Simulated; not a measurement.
**A series of single points on Co**

System: Co (3 atoms in the cell).
Method: DFT, PBEsol, plane waves (420 eV) with PAW, scalar-relativistic, no spin polarisation.

The 5 runs differ only in the geometry, by an even scaling of the cell at fixed fractional positions.

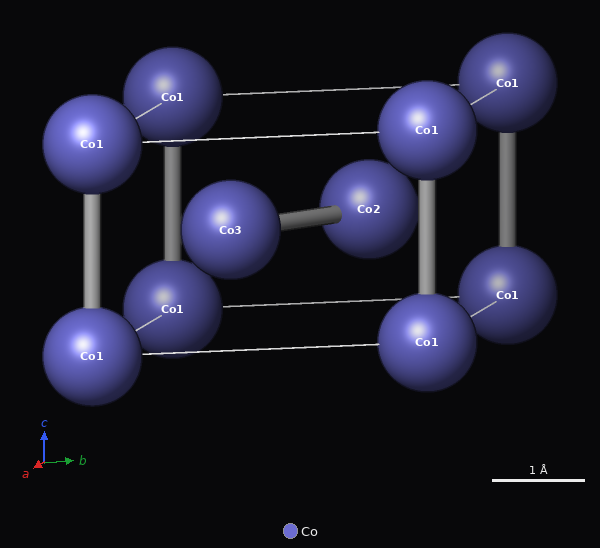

Figure 1. The structure of run 3 (ball-and-stick view of the cell of the calculation, seen slightly off an axis; atoms are numbered from 1 in the order of the input).

**Input of run 3**
```yaml
crystal:
  lattice:
    - [3.8027908595, 0.0, 0.0]
    - [-1.9013954298, 3.2933134896, 0.0]
    - [0.0, 0.0, 2.3292078296]
  atoms:
    - { symbol: Co, position: [0.0, 1.0, 0.0] }
    - { symbol: Co, position: [0.3333333333, 0.6666666667, 0.5] }
    - { symbol: Co, position: [0.6666666667, 0.3333333333, 0.5] }
hamiltonian:
  xc: pbesol
  pseudopotentials:
    kind: paw
    paw:
      Co: "pseudopotentials/Co.paw"
basis:
  ecutwfc: 420
  fft_grid_basis: typed
kpoints:
  mp_grid: { grid: [11, 11, 15], shift: [0, 0, 0] }
magnetization:
  spin_polarized: false
scf:
  occupations: { method: fermi_dirac, width: 0.1 }
  lower_state_search: "off"
output:
  stress: true
  write_density: true
  write_potential: true
  elf: true
  volumetric_format: npy
```

Lattice vectors (Å) and fractional positions of run 3:
```
   3.802791    0.000000    0.000000
  -1.901395    3.293313    0.000000
   0.000000    0.000000    2.329208
Co  0.000000  1.000000  0.000000
Co  0.333333  0.666667  0.500000
Co  0.666667  0.333333  0.500000
```

Run 4 differs from it as follows:
```diff
-    - [3.8027908595, 0.0, 0.0]
-    - [-1.9013954298, 3.2933134896, 0.0]
-    - [0.0, 0.0, 2.3292078296]
+    - [3.9056184179, 0.0, 0.0]
+    - [-1.952809209, 3.3823647674, 0.0]
+    - [0.0, 0.0, 2.3921896666]
```

**Results, with one run withheld**

```tsv
run	volume per atom (Å³)	free energy per atom, from the lowest run given (meV)	pressure (GPa)
1	8.913	142.99	46.96
2	9.318	49.64	27.61
3	9.723	0.00	12.25
4	10.534	?	?
5	10.939	32.39	−17.39
```

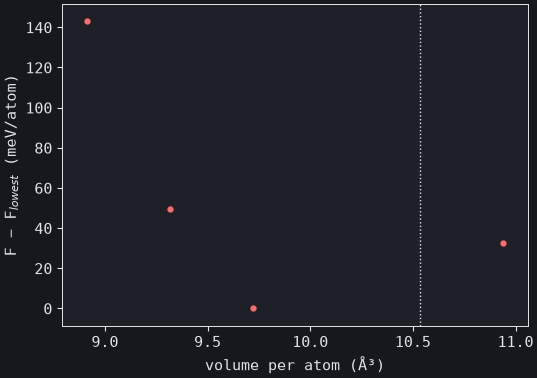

Figure 2. Free energy per atom of the runs given; the dotted line marks run 4.

Estimate the energy of run 4 from the others.

A quadratic polynomial in V^(−2/3) (the Birch–Murnaghan form), fitted to the 4 runs given, misses them by at most 0.41 meV per atom. With x = V^(−2/3) − 0.22023 Å⁻², it reads F = 3.6585 + 5849.7 x + 4.3428e+05 x² (meV per atom). At run 4 it gives −3.40 meV per atom, and the run itself gives −2.23. The slope of the fit gives a pressure −dF/dV of −9.89 GPa there, and the run prints −9.69 GPa. The two needn't agree exactly: the fit is approximate, and the printed stress carries an error of its own. The fit has its minimum at 10.137 Å³ per atom, where V d²F/dV² gives 278 GPa. Cell shape and fractional positions are held, so this is the stiffness under even scaling; the relaxed bulk modulus wasn't computed.

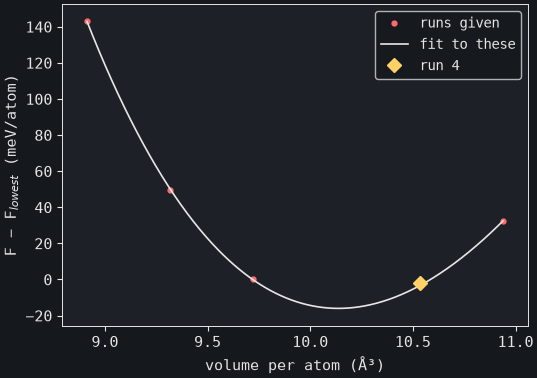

Figure 3. The fit and the withheld run.

**Output, shortened to warnings, some set-up lines, iterations and results (run 4)**
```
Warning: [file] the record states the generating functional pbe (its physics header spells it `PBE`), which answers neither for hamiltonian.xc's functional nor for the pbesol family's — results may be inconsistent (PPs are generated against a specific XC)
Basis set: ecut = 420 eV, 619 PW (Γ)
Symmetry: 24 space group operations
k-points: 128 of 1815
Initial density: superposition of atomic densities (neutral atoms: chi_scale 0, normalization atom), corrected by the library's trained network
[...]
SCF iter   1: F=—  HF=-15278.101331 eV  |F-HF|=—  |Δ(HF+E_count)|=         —  Δρ=3.63e-2  dr2=3.03e-1  ethr=1.77e-3  ⟨swp⟩=4.4  Hψ=12566  notcnv=0
SCF iter   2: F=—  HF=-15278.083637 eV  |F-HF|=—  |Δ(HF+E_count)|=   1.77e-2  Δρ=2.52e-2  dr2=1.81e-1  ethr=5.95e-4  ⟨swp⟩=2.0  Hψ=5365  notcnv=0
SCF iter   3: F=—  HF=-15278.077527 eV  |F-HF|=—  |Δ(HF+E_count)|=   6.11e-3  Δρ=6.92e-3  dr2=1.49e-2  ethr=3.56e-4  ⟨swp⟩=1.0  Hψ=3968  notcnv=0
SCF iter   4: F=—  HF=-15278.077201 eV  |F-HF|=—  |Δ(HF+E_count)|=   3.26e-4  Δρ=2.16e-3  dr2=5.99e-4  ethr=2.93e-5  ⟨swp⟩=1.0  Hψ=3968  notcnv=0
SCF iter   5: F=—  HF=-15278.077121 eV  |F-HF|=—  |Δ(HF+E_count)|=   8.01e-5  Δρ=5.64e-4  dr2=4.00e-5  ethr=1.17e-6  ⟨swp⟩=1.1  Hψ=3990  notcnv=0
SCF iter   6: F=—  HF=-15278.077126 eV  |F-HF|=—  |Δ(HF+E_count)|=   5.02e-6  Δρ=8.89e-5  dr2=7.60e-7  ethr=7.84e-8  ⟨swp⟩=1.2  Hψ=4238  notcnv=0
SCF iter   7: F=-15278.077126 eV  HF=-15278.077126 eV  |F-HF|=3.22e-8  |Δ(HF+E_count)|=   2.16e-7  Δρ=2.21e-5  dr2=3.48e-8  ethr=1.96e-10  ⟨swp⟩=9.3  Hψ=29835  notcnv=0
SCF 1 converged in 7 iterations: F = -15278.077126 eV  dr2 = 3.48e-8
SCF converged after 7 iterations
Free energy (F): -15278.077126 eV
Harris-Foulkes:  -15278.077126 eV  (|F-HF|=3.22e-8)
Internal energy: -15277.780330 eV  (E = F + TS)
E sigma→0 (E₀):  -15277.928728 eV
Entropy (-TS):   -0.296796 eV (-98.932 meV/atom)
Fermi energy:    19.129881 eV
--- Per-component energies (eV) ---
  E_band       = -704.711356
  E_kinetic    = 1365.692235
  E_local      = -8394.946433  (includes V_loc(G=0)·N_el)
  E_nonlocal   = 1365.248848
  E_hartree    = 3516.955108
  E_xc         = -474.264409
  E_vxc        = -614.907651  (∫ρ·V_xc dr)
  E_paw        = -4446.228615  (= ΣΔE_a)
  E_vpaw       = -1459.720590  (= ΣTr[D̂ρ^β])
  E_aug_tail   = 0.000196  (compensation charges beyond the density's cutoff)
  E_ewald      = -8210.802518
  E_core_change = 0.565258  (= ΣΔE_core)
  E_smearing   = -0.296796  (= −TS)
  E_closure    = -0.000000  (closes the sum)
  Σ components = -15278.077126   (vs F -15278.077126, Δ=0.00e0)
--- Stress (GPa, compression-positive) ---
      -10.015437       0.000000      -0.000000
       -0.000000     -10.015437       0.000000
       -0.000000       0.000000      -9.024761
  P = ⅓ Tr σ = -9.6852 GPa (-96.852 kbar)
```

Warnings of the run: the PAW datasets were made with another functional. The run has no spin polarisation, so a magnetic state may lie lower.

Timing: 5 timed runs behind this (PBEsol equation of state; inputs of 3 atoms) needed 4 to 4.8 s of wall time each (median 4.1 s), on 2 threads of Arm Neoverse V1. The hosts were shared, so the times are rough. The program was a development build.
